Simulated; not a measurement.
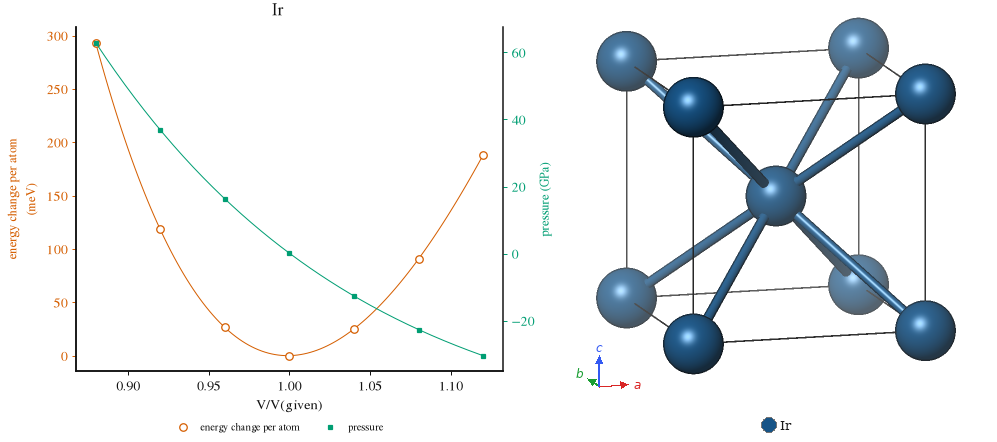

Calculation: plane-wave DFT, scalar-relativistic PAW made under PBE with cores redone for the functional, no dispersion; the given relaxed cell is scaled uniformly, energy at zero smearing counts from the unscaled cell, pressure at the given Fermi-Dirac smearing is positive in compression. Level: LDA, no spin polarisation.

```csv
setting,value
wave cutoff,420 eV
smearing width,0.1 eV
k mesh,16×16×16
```

Starting cell:
```cif
data_structure
_symmetry_space_group_name_H-M 'P 1'
_symmetry_Int_Tables_number 1
_cell_length_a 2.6507
_cell_length_b 2.6507
_cell_length_c 2.6507
_cell_angle_alpha 109.471
_cell_angle_beta 109.471
_cell_angle_gamma 109.471
_cell_volume 14.34
loop_
_atom_site_label
_atom_site_type_symbol
_atom_site_fract_x
_atom_site_fract_y
_atom_site_fract_z
_atom_site_occupancy
Ir1 Ir 0.00000 0.00000 0.00000 1
```

Energy change per atom and pressure against V/V(given) for Ir, space group Im-3m (No. 229). The conventional cell is drawn beside the plot.

V(given) is 14.34 Å³/atom.

A third-order Birch–Murnaghan fit gives V0 = 14.32 Å³/atom, B0 = 360 GPa and B′ = 5.0. The energy change per atom is 293 meV at V/V(given) 0.88 and 188 meV at 1.12; the lowest computed point is at V/V(given) 1.00 (0 meV), in a single well. The pressure falls from 62.96 GPa at V/V(given) 0.88 to −30.47 GPa at 1.12, and changes sign near 1.00.

Time and hardware: 7 timed runs behind this took 0.86 to 1.4 s of wall time each (median 0.92 s), on 2 threads of Arm Neoverse V1. The hosts were shared with other jobs. The program was a development build.
